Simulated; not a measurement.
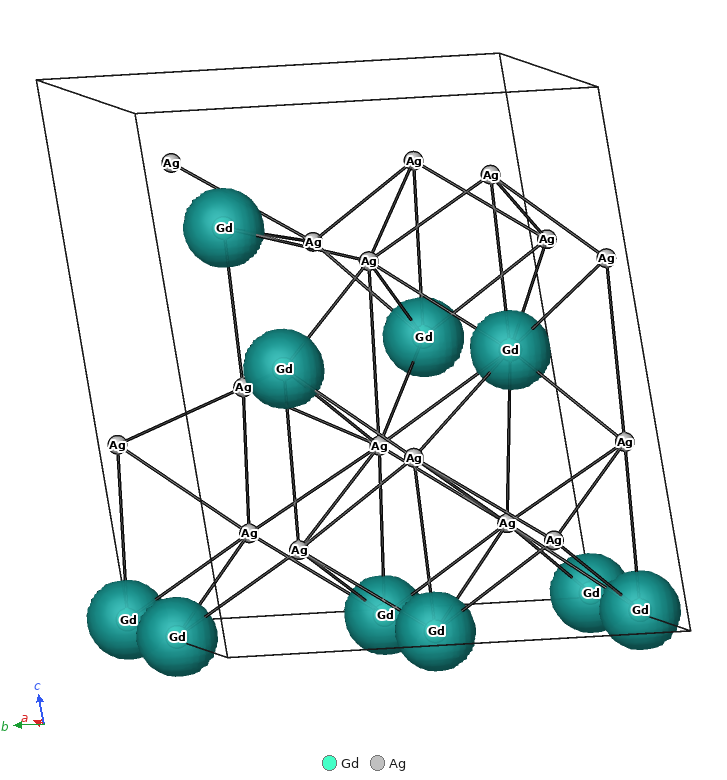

*GdAg$_{2}$ (cell with a defect). Isosurface of the spin density (up minus down) at +1 e/Å³ (teal), seen at an oblique angle. Sticks mark near contacts.*

Built by placing these elements on a known structure type; spin-polarised.

All numbers below come from DFT PBE, scalar-relativistic, plane waves, PAW.

**Describe the spin distribution.**

The largest spin moments sit on Gd: +7.0 μB (×8) in one cell of 24 atoms: parallel moments (a ferromagnetic arrangement) in this solution. The cell of the calculation (24 atoms) carries 57.1 μB of net spin moment.

Cost: the PBE relaxation behind this (24 atoms in its input) took 17 min of wall time on 8 threads of Intel Xeon 6975P-C (Granite Rapids), with a peak memory of 7.7 GiB. The host was shared, and the program was a development build.
